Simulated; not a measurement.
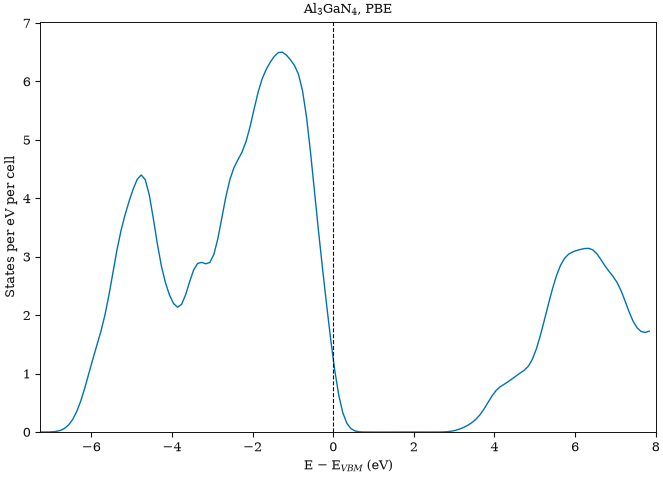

Density of states. Energies are counted from the top of the valence band. The DOS curve is built from the levels of the k mesh with Gaussians 0.55 eV wide, which also blur the band edges; ripples of that width can come from the mesh.

Calculation on Al3GaN4 (ordered alloy on zincblende lattice), space group P-4m2, 8 atoms in the cell, relaxed with r2SCAN; a = 3.115 Å, c = 8.789 Å (tetragonal axes).

Computed with an electronic-structure code: PBE, built-in PAW set, no spin polarisation, no spin-orbit coupling, 8×8×4 k mesh, 420 eV cutoff.

Question: Metal or insulator, going by the density of states?

Answer: There is a gap; over the k points computed it is 3.26 eV (indirect; the smallest direct gap on the k mesh is 3.38 eV).

LDA, GGA and most meta-GGA functionals understate gaps. The cell is at 5 GPa in this functional. The cell was built by a generator and needn't be a form met in nature.

Time and hardware: the PBE band structure behind this (8 atoms in its input) took 5.5 s of wall time on 4 threads of Arm Neoverse V1, with a peak memory of 0.41 GiB. The host was shared with other jobs. The program was a development build.
